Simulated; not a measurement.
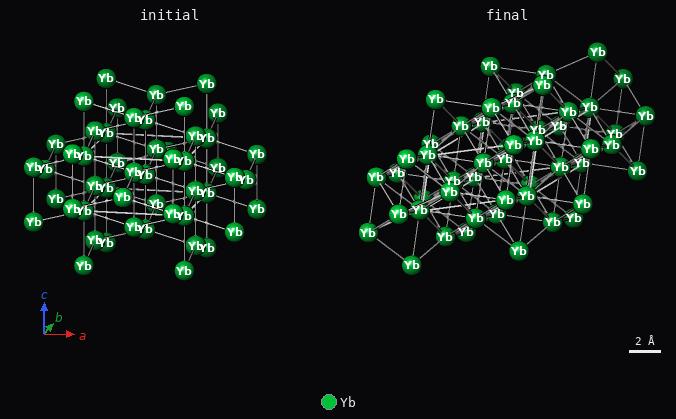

The structure of solid Yb (a generated structure, set up in I4_1/amd) before (left) and after (right) a relaxation, at one scale.

The picture is a ball-and-stick view of the conventional cell (2 times the calculation's cell), seen slightly off an axis. Lengths and directions refer to the drawn axes.

Phase: beta-Sn type.

Level of theory: DFT, BLYP, plane waves (420 eV) with PAW, scalar-relativistic. Settings: plane-wave cutoff 420 eV; k-point mesh 10 × 10 × 7; occupations fermi dirac; smearing width 0.1 eV; no spin polarisation; cell and atoms relaxed; force threshold 0.01 eV/Å; at most 60 steps.

**Summarise the run.**

The largest moves relative to the cell, 0.27 Å, are those of Yb atoms. The drawn cell changes as follows: a = b 6.822 → 7.182 Å (+5.3 %), c 3.725 → 3.736 Å (+0.3 %), α 90.0° → 75.0°, β 90.0° → 75.0°, γ 90.0° → 53.7°; the volume changes by −14.3 %. Some distances before and after: Yb–Yb 5.171 → 3.742 Å, Yb–Yb 4.409 → 3.754 Å, Yb–Yb 3.536 → 3.750 Å, Yb–Yb 3.725 → 3.736 Å. New near contacts form: Yb–Yb (5.17 → 3.74 Å). Among the angles between lasting bonds that change: Yb–Yb–Yb 94.0° → 146.3°, Yb–Yb–Yb 94.0° → 59.9°, Yb–Yb–Yb 94.0° → 109.8°. The space group (tolerance 0.01 Å) goes from I4_1/amd (No. 141) to C2/c (No. 15). After 17 accepted moves (19 points after the start) the energy has fallen by 323 meV per atom. Largest force component: 0.00022 eV/Å at the start, 0.00076 eV/Å at the end. Pressure: −0.93 GPa at the start and 0.01 GPa at the end. The SCF was repeated twice at an unchanged geometry on a basis and grid sized afresh for the cell, which shifted the energy by 21.3 meV per atom at most. Cost: 3.1 min on 2 threads of Intel(R) Xeon(R) 6975P-C (Granite Rapids) (shared host), peak memory 0.73 GiB.

Limits of the set-up: 4f states are treated without a Hubbard U.
